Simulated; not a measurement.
**BAs: geometry relaxation (part 2 of 2)**

Continued. System: BAs (4 atoms in the cell). Method: DFT, PBE, PAW with the program's default frozen-core files, scalar-relativistic, no spin polarisation; cutoff 420 eV, 12×12×7 k-mesh, Fermi–Dirac smearing of 0.05 eV. The structure was built on a prototype by a generator; it need not be a known phase. Its volume is 0.86 times that of the source entry. It belongs to a series of runs on one base structure; here: NiAs relaxed under pressure, PAW files.

Geometry of the input (Å; fractional positions):
```
3.1567  0.0000  0.0000
-1.5783  2.7338  0.0000
0.0000  0.0000  4.8928
B  0.0000  0.0000  0.0000
B  0.0000  0.0000  0.5000
As 0.3333  0.6667  0.2500
As 0.6667  0.3333  0.7500
```

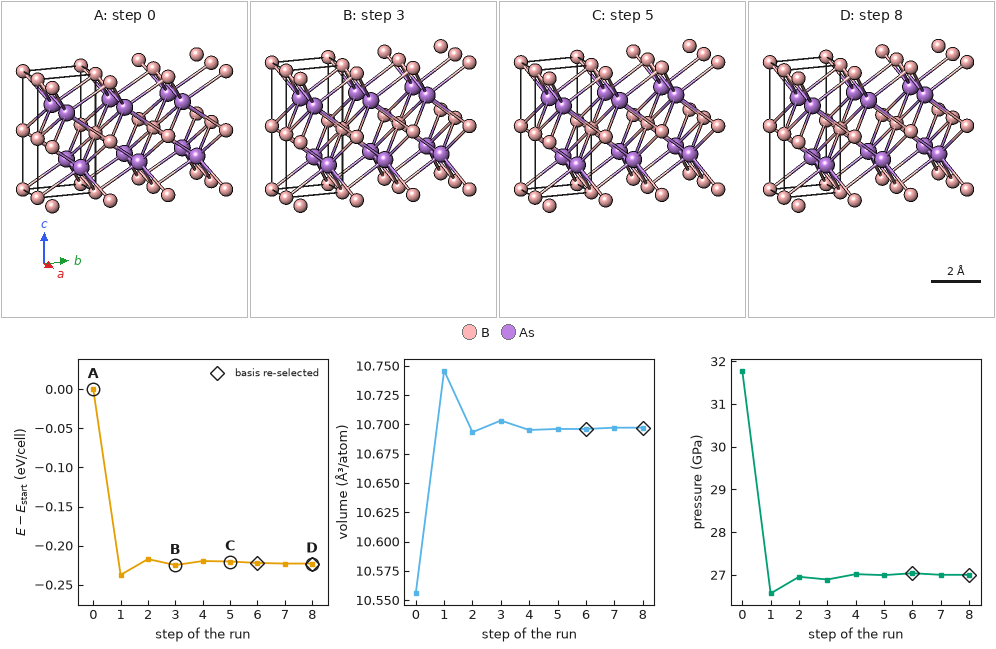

**Figure 1.** Frames of the relaxation (ball-and-stick view of the cell of the calculation, repeated 2 × 3 × 1, seen slightly off an axis) above the curves, on which the letters mark them (the first geometry is step 0 here and step 1 in the log).

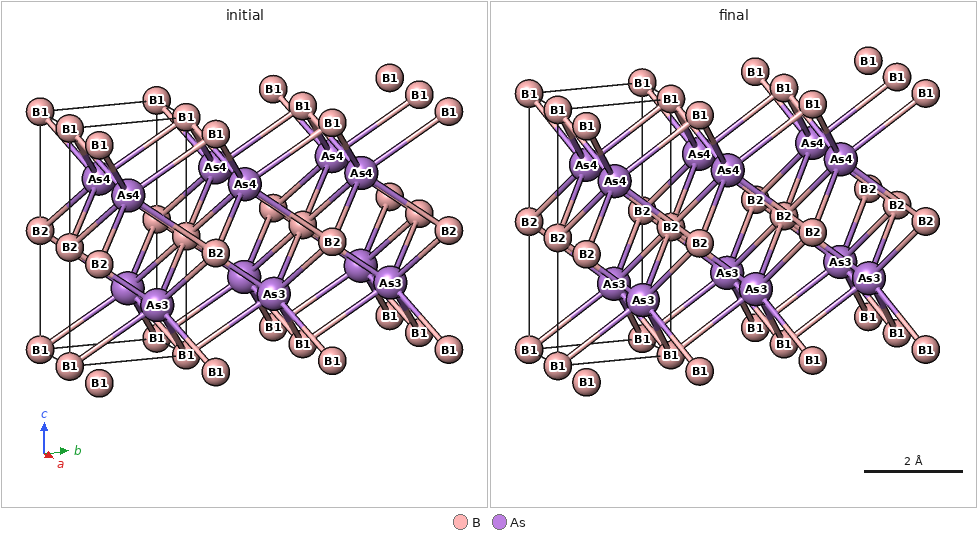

**Figure 2.** Before (left) and after (right) the relaxation, at one scale (ball-and-stick view of the cell of the calculation, repeated 2 × 3 × 1, seen slightly off an axis). The energy falls by 0.223 eV per cell of the calculation in 6 geometry steps. All forces vanish by symmetry, so only the cell relaxes. Pressure: 31.78 GPa at the start and 27.00 GPa at the end. The basis was re-selected once at an unchanged geometry, which shifts the energy a little without any move. No atom moves by more than 0.005 Å relative to the cell. The volume changes by +1.3 %, with a = b 3.157 → 3.063 Å (−3.0 %), c 4.893 → 5.265 Å (+7.6 %). Among the contacts that change: B1–As3 2.195 → 2.205 Å. Among the angles that change: B1–As3–B2 67.7° → 73.3°, B1–As3–B1 92.0° → 88.0°, As3–B1–As4 88.0° → 92.0°. The space group stays P6_3/mmc (No. 194). The energy change given includes the shifts at the re-selections in mid-walk, which come without any move. A last SCF at the same geometry on a re-selected plane-wave basis shifts the energy by next to nothing (0.0 meV per cell of the calculation). (Atoms are counted from 1 in the order of the input.)

```
basis re-selected at this cell: Δ(F+E_penalty+E_count) = -1.560e-6 eV, ΔP = -0.000 GPa vs the last step (what re-selecting the basis moved, of the pressure what is left beyond the Pulay correction that the steps carried, after the strain that the cell walked since its last selection, with what the two solves' SCF thresholds leave and, on support functions, any second-order correction that the steps lacked; it is no measure of the basis error at this ecutwfc). This SCF's stress stands 1.20e-2 GPa from its target on what of the cell is left free (relax.cell.stress_tol is 3.00e-2 GPa) and its largest allowed force component is 2.20e-17 eV/Å (relax.f_tol is 5.00e-3 eV/Å): within both
SCF converged after 5 iterations
Free energy (F): -10019.661920 eV
Harris-Foulkes:  -10019.661920 eV  (|F-HF|=3.64e-12)
Internal energy: -10019.651959 eV  (E = F + TS)
E sigma→0 (E₀):  -10019.656939 eV
Entropy (-TS):   -0.009960 eV (-2.490 meV/atom)
Fermi energy:    15.513291 eV
--- Per-component energies (eV) ---
  E_band       = -278.270271
  E_kinetic    = 308.602150
  E_local      = -2779.548604  (includes V_loc(G=0)·N_el)
  E_nonlocal   = -1313.300723
  E_hartree    = 1644.962760
  E_xc         = -226.303981
  E_vxc        = -239.954464  (∫ρ·V_xc dr)
  E_paw        = -3829.302191  (= ΣΔE_a)
  E_vpaw       = 456.005780  (= ΣTr[D̂ρ^β])
  E_aug_tail   = 0.000007  (compensation charges beyond the density's cutoff)
  E_ewald      = -3824.761377
  E_smearing   = -0.009960  (= −TS)
  E_closure    = 0.000000  (closes the sum)
  Σ components = -10019.661920   (vs F -10019.661920, Δ=0.00e0)
--- Forces (eV/Å), atoms counted from 1 ---
  atom   1  B      0.00000000    -0.00000000     0.00000000
  atom   2  B      0.00000000    -0.00000000     0.00000000
  atom   3  As    -0.00000000     0.00000000     0.00000000
  atom   4  As     0.00000000    -0.00000000     0.00000000
  max |Σ_I F_I| component: 4.63e-18 eV/Å
--- Stress (GPa, compression-positive) ---
       26.997436      -0.000000      -0.000000
       -0.000000      26.997436      -0.000000
       -0.000000      -0.000000      27.011971
  P = ⅓ Tr σ = 27.0023 GPa (270.023 kbar)
--- Band table (eV; the first three rows and the last of 76) ---
  k-point 0: bands = ["-20.7519", "-20.7519", "-20.7489", "-20.7489", "-20.7295", "-20.7266", "-20.7266", "-20.7239", "-20.7142", "-20.7142", "-2.0114", "1.8844", "4.4013", "14.9102", "14.9102", "15.0641", "17.4853", "17.4853", "18.2562", "18.2562", "19.6912", "20.4124"]
  k-point 1: bands = ["-20.7519", "-20.7519", "-20.7492", "-20.7492", "-20.7292", "-20.7258", "-20.7258", "-20.7242", "-20.7146", "-20.7146", "-1.9112", "1.3374", "5.1393", "14.1829", "14.9887", "14.9887", "17.1740", "17.1740", "18.5394", "18.5394", "19.9189", "20.4152"]
  k-point 2: bands = ["-20.7520", "-20.7520", "-20.7500", "-20.7500", "-20.7284", "-20.7249", "-20.7236", "-20.7236", "-20.7160", "-20.7160", "-1.6114", "0.4154", "6.6300", "12.3614", "15.2200", "15.2200", "16.6296", "16.6296", "19.0528", "19.0528", "20.1657", "20.4120"]
  k-point 75: bands = ["-20.7380", "-20.7375", "-20.7362", "-20.7362", "-20.7354", "-20.7326", "-20.7326", "-20.7292", "-20.7028", "-20.7028", "4.1900", "4.1900", "5.8930", "6.5000", "7.6854", "7.6854", "14.3208", "15.2999", "15.2999", "15.9233", "18.1872", "18.1872"]
--- Relaxed structure (7 steps of the walk, 7 accepted, 2 SCFs on fresh bases) ---
  F+E_penalty+E_count = -10019.66191952 eV   max|allowed force component| = 2.197e-17 eV/Å   (the final SCF, on the basis selected at the relaxed cell)
  cell:  # Å, volume = 42.7889 Å³
    - [3.063248833718289, 0.0, 8.147539787582135e-34]
    - [-1.5316244168591444, 2.652851308113092, -7.601758110986367e-34]
    - [1.4432784766639873e-33, -9.922539527064912e-34, 5.265457598065294]
  atoms:
    - { symbol: B, position: [-2.671178150309499e-34, 3.2106084878958263e-35, -3.3621886524328985e-35] }
    - { symbol: B, position: [-1.5036964914139042e-34, 7.907270047331996e-35, 0.4999999999999999] }
    - { symbol: As, position: [0.3333333333333333, 0.6666666666666667, 0.24999999999999994] }
    - { symbol: As, position: [0.6666666666666667, 0.33333333333333337, 0.7499999999999999] }
```

File rho_z.tsv:
```
# z_ang	rho[e/angstrom^3]
# format = dft-planar-average/11
# lattice	3.063248834	0.000000000	0.000000000
# lattice	-1.531624417	2.652851308	-0.000000000
# lattice	0.000000000	-0.000000000	5.265457598
# sites	4
# site	5	-0.000000000	0.000000000	-0.000000000
# site	5	0.000000000	-0.000000000	2.632728799
# site	33	-0.000000000	1.768567539	1.316364400
# site	33	1.531624417	0.884283769	3.949093199
0.000000	3.549268e-1
0.146263	3.622907e-1
0.292525	3.806084e-1
0.438788	4.051087e-1
0.585051	4.495476e-1
0.731314	5.688531e-1
0.877576	8.580077e-1
1.023839	1.363435e0
1.170102	1.920400e0
1.316364	2.172679e0
1.462627	1.920400e0
1.608890	1.363435e0
1.755153	8.580077e-1
1.901415	5.688531e-1
2.047678	4.495476e-1
2.193941	4.051087e-1
2.340203	3.806084e-1
2.486466	3.622907e-1
2.632729	3.549268e-1
2.778992	3.622907e-1
2.925254	3.806084e-1
3.071517	4.051087e-1
3.217780	4.495476e-1
3.364042	5.688531e-1
3.510305	8.580077e-1
3.656568	1.363435e0
3.802830	1.920400e0
3.949093	2.172679e0
4.095356	1.920400e0
4.241619	1.363435e0
4.387881	8.580077e-1
4.534144	5.688531e-1
4.680407	4.495476e-1
4.826669	4.051087e-1
4.972932	3.806084e-1
5.119195	3.622907e-1
```

File v_z.tsv:
```
# z_ang	v_es[eV]	v_tot[eV]
# format = dft-planar-average/11
# xc	pbe
# density_cutoff_ev	1680
# datasets	B=:simpson_from_first_knot:soft	As=:simpson_from_first_knot:soft
# lattice	3.063248834	0.000000000	0.000000000
# lattice	-1.531624417	2.652851308	-0.000000000
# lattice	0.000000000	-0.000000000	5.265457598
# sites	4
# site	5	-0.000000000	0.000000000	-0.000000000
# site	5	0.000000000	-0.000000000	2.632728799
# site	33	-0.000000000	1.768567539	1.316364400
# site	33	1.531624417	0.884283769	3.949093199
0.000000	6.536774e0	-4.992059e0
0.146263	6.894605e0	-4.638176e0
0.292525	7.728091e0	-3.840385e0
0.438788	8.393882e0	-3.314246e0
0.585051	8.629707e0	-3.275709e0
0.731314	8.723512e0	-3.398360e0
0.877576	9.094930e0	-3.284074e0
1.023839	9.849682e0	-2.746621e0
1.170102	1.057373e1	-2.151284e0
1.316364	1.086387e1	-1.902615e0
1.462627	1.057373e1	-2.151284e0
1.608890	9.849682e0	-2.746621e0
1.755153	9.094930e0	-3.284074e0
1.901415	8.723512e0	-3.398360e0
2.047678	8.629707e0	-3.275709e0
2.193941	8.393882e0	-3.314246e0
2.340203	7.728091e0	-3.840385e0
2.486466	6.894605e0	-4.638176e0
2.632729	6.536774e0	-4.992059e0
2.778992	6.894605e0	-4.638176e0
2.925254	7.728091e0	-3.840385e0
3.071517	8.393882e0	-3.314246e0
3.217780	8.629707e0	-3.275709e0
3.364042	8.723512e0	-3.398360e0
3.510305	9.094930e0	-3.284074e0
3.656568	9.849682e0	-2.746621e0
3.802830	1.057373e1	-2.151284e0
3.949093	1.086387e1	-1.902615e0
4.095356	1.057373e1	-2.151284e0
4.241619	9.849682e0	-2.746621e0
4.387881	9.094930e0	-3.284074e0
4.534144	8.723512e0	-3.398360e0
4.680407	8.629707e0	-3.275709e0
4.826669	8.393882e0	-3.314246e0
4.972932	7.728091e0	-3.840385e0
5.119195	6.894605e0	-4.638176e0
```

Trajectory as extended XYZ (Å, eV, eV/Å), 9 frames, from step=1 to step=9:
```
4
Lattice="3.1567 0.0000 0.0000 -1.5783 2.7338 0.0000 0.0000 0.0000 4.8928" Properties=species:S:1:pos:R:3:forces:R:3 step=1 energy=-10019.43901 pressure_GPa=31.78
B     0.0000    0.0000    0.0000    0.0000   0.0000   0.0000
B     0.0000    0.0000    2.4464    0.0000   0.0000   0.0000
As    0.0000    1.8225    1.2232    0.0000   0.0000   0.0000
As    1.5783    0.9113    3.6696    0.0000   0.0000   0.0000
4
Lattice="3.1101 0.0000 0.0000 -1.5550 2.6934 0.0000 0.0000 0.0000 5.1313" Properties=species:S:1:pos:R:3:forces:R:3 step=2 energy=-10019.67638 pressure_GPa=26.57
B     0.0000    0.0000    0.0000    0.0000   0.0000   0.0000
B     0.0000    0.0000    2.5657    0.0000   0.0000   0.0000
As    0.0000    1.7956    1.2828    0.0000   0.0000   0.0000
As    1.5550    0.8978    3.8485    0.0000   0.0000   0.0000
4
Lattice="3.0552 0.0000 0.0000 -1.5276 2.6459 0.0000 0.0000 0.0000 5.2912" Properties=species:S:1:pos:R:3:forces:R:3 step=3 energy=-10019.65618 pressure_GPa=26.96
B     0.0000    0.0000    0.0000    0.0000   0.0000   0.0000
B     0.0000    0.0000    2.6456    0.0000   0.0000   0.0000
As    0.0000    1.7639    1.3228    0.0000   0.0000   0.0000
As    1.5276    0.8820    3.9684    0.0000   0.0000   0.0000
4
Lattice="3.0687 0.0000 0.0000 -1.5344 2.6576 0.0000 0.0000 0.0000 5.2497" Properties=species:S:1:pos:R:3:forces:R:3 step=4 energy=-10019.66389 pressure_GPa=26.89
B     0.0000    0.0000    0.0000    0.0000   0.0000   0.0000
B     0.0000    0.0000    2.6249    0.0000   0.0000   0.0000
As    0.0000    1.7717    1.3124    0.0000   0.0000   0.0000
As    1.5344    0.8859    3.9373    0.0000   0.0000   0.0000
4
Lattice="3.0645 0.0000 0.0000 -1.5322 2.6539 0.0000 0.0000 0.0000 5.2603" Properties=species:S:1:pos:R:3:forces:R:3 step=5 energy=-10019.65870 pressure_GPa=27.02
B     0.0000    0.0000    0.0000    0.0000   0.0000   0.0000
B     0.0000    0.0000    2.6302    0.0000   0.0000   0.0000
As    0.0000    1.7693    1.3151    0.0000   0.0000   0.0000
As    1.5322    0.8846    3.9452    0.0000   0.0000   0.0000
4
Lattice="3.0643 0.0000 0.0000 -1.5322 2.6538 0.0000 0.0000 0.0000 5.2613" Properties=species:S:1:pos:R:3:forces:R:3 step=6 energy=-10019.65929 pressure_GPa=27.00
B     0.0000    0.0000    0.0000    0.0000   0.0000   0.0000
B     0.0000    0.0000    2.6306    0.0000   0.0000   0.0000
As    0.0000    1.7692    1.3153    0.0000   0.0000   0.0000
As    1.5322    0.8846    3.9460    0.0000   0.0000   0.0000
4
Lattice="3.0643 0.0000 0.0000 -1.5322 2.6538 0.0000 0.0000 0.0000 5.2613" Properties=species:S:1:pos:R:3:forces:R:3 step=7 energy=-10019.66116 pressure_GPa=27.04
B     0.0000    0.0000    0.0000    0.0000   0.0000   0.0000
B     0.0000    0.0000    2.6306    0.0000   0.0000   0.0000
As    0.0000    1.7692    1.3153    0.0000   0.0000   0.0000
As    1.5322    0.8846    3.9460    0.0000   0.0000   0.0000
4
Lattice="3.0632 0.0000 0.0000 -1.5316 2.6529 0.0000 0.0000 0.0000 5.2655" Properties=species:S:1:pos:R:3:forces:R:3 step=8 energy=-10019.66192 pressure_GPa=27.00
B     0.0000    0.0000    0.0000    0.0000   0.0000   0.0000
B     0.0000    0.0000    2.6327    0.0000   0.0000   0.0000
As    0.0000    1.7686    1.3164    0.0000   0.0000   0.0000
As    1.5316    0.8843    3.9491    0.0000   0.0000   0.0000
4
Lattice="3.0632 0.0000 0.0000 -1.5316 2.6529 0.0000 0.0000 0.0000 5.2655" Properties=species:S:1:pos:R:3:forces:R:3 step=9 energy=-10019.66192 pressure_GPa=27.00
B     0.0000    0.0000    0.0000    0.0000   0.0000   0.0000
B     0.0000    0.0000    2.6327    0.0000   0.0000   0.0000
As    0.0000    1.7686    1.3164    0.0000   0.0000   0.0000
As    1.5316    0.8843    3.9491    0.0000   0.0000   0.0000
```

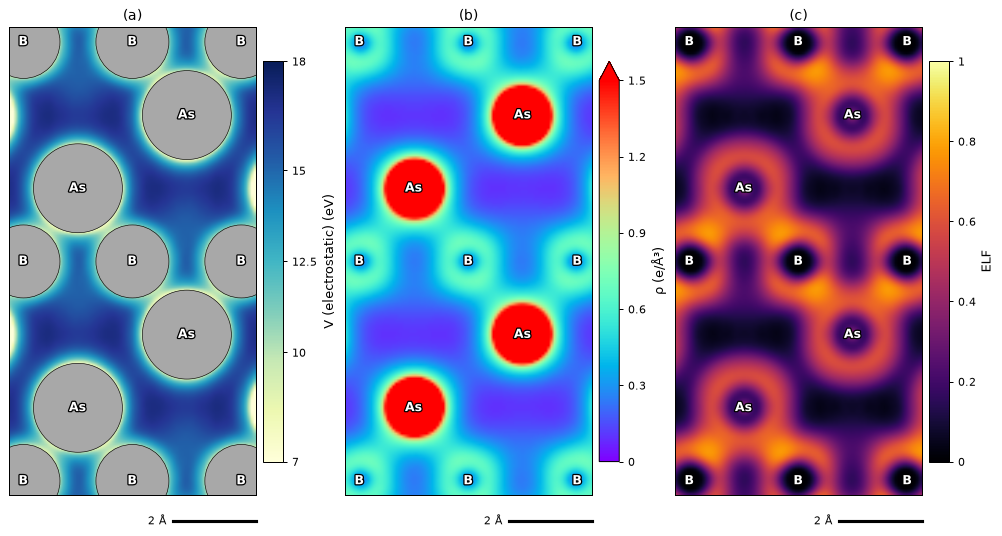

**Figure 3.** (a) electrostatic potential (local pseudopotential plus Hartree) felt by an electron; (b) valence pseudo-density; (c) ELF on the (110) plane of the conventional cell. Grey discs, where drawn, cover atomic cores. Atoms in the plane: B and As. Away from the nuclei the density in this plane falls to 0.1 e/Å³ at its lowest. Outside the cores the potential energy rises away from the atoms and is highest about 1.8 Å from the nearest atoms; outside the discs it spans about 9 eV, and its zero is arbitrary. Core electrons are frozen (PAW), so the fields are smoothed inside the atomic spheres.

Results in brief:

```json
{"quantity": "outcome", "value": "converged"}
{"quantity": "space group (tolerance 0.01 Å)", "value": "P6₃/mmc (194)"}
{"quantity": "electrons treated", "value": "36"}
{"quantity": "free energy", "value": "−10019.6619 eV"}
{"quantity": "Fermi energy", "value": "15.513 eV"}
{"quantity": "pressure", "value": "27.00 GPa"}
{"quantity": "final volume", "value": "42.79 Å³"}
{"quantity": "largest force (length of the vector) at the end", "value": "under 0.001 eV/Å"}
{"quantity": "final cell", "value": "a = 3.063 Å, b = 3.063 Å, c = 5.265 Å, α = 90.00°, β = 90.00°, γ = 120.00°"}
{"quantity": "wall time", "value": "31 s"}
{"quantity": "peak memory", "value": "0.42 GiB"}
```

The cell was relaxed to the target pressure of the input; what is minimised is then the enthalpy E + pV.

Hardware: one thread of Intel Xeon Platinum 8488C (Sapphire Rapids). The host was shared with other jobs. The program was a development build.
